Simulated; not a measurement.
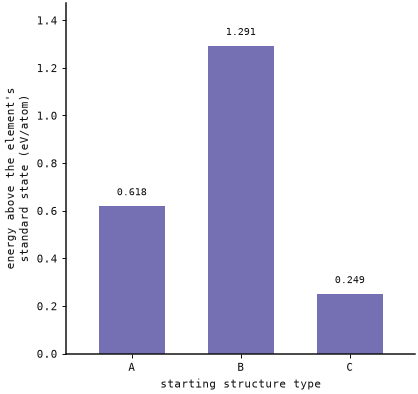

The picture above shows the energy above the element's standard state of each starting structure type for Rh. The labels are replaced by letters. In alphabetical order the cases are: beta-tin type; diamond type; omega type.

Computed with an electronic-structure code: a formula put on the sites of a structure type, uncorrected energy per atom over the elements' standard states (H N O F Cl as gases), plane-wave PAW DFT, cell and atoms relaxed at 0 K and 0 GPa, spin start parallel or as listed, metals to 4 meV/atom. Level: PBEsol, no spin polarisation.

wave cutoff 420 eV.

The names give the starting types; a cell can relax into another structure.

Which letter stands for which starting structure type?

Answer. A: beta-tin type (0.618 eV/atom); B: diamond type (1.291 eV/atom); C: omega type (0.249 eV/atom).

Cost: 3 timed runs behind this (PBEsol cell relaxation; inputs of 2 to 3 atoms) needed 19 to 63 s of wall time each, on one thread (processor not recorded). The program was a development build.
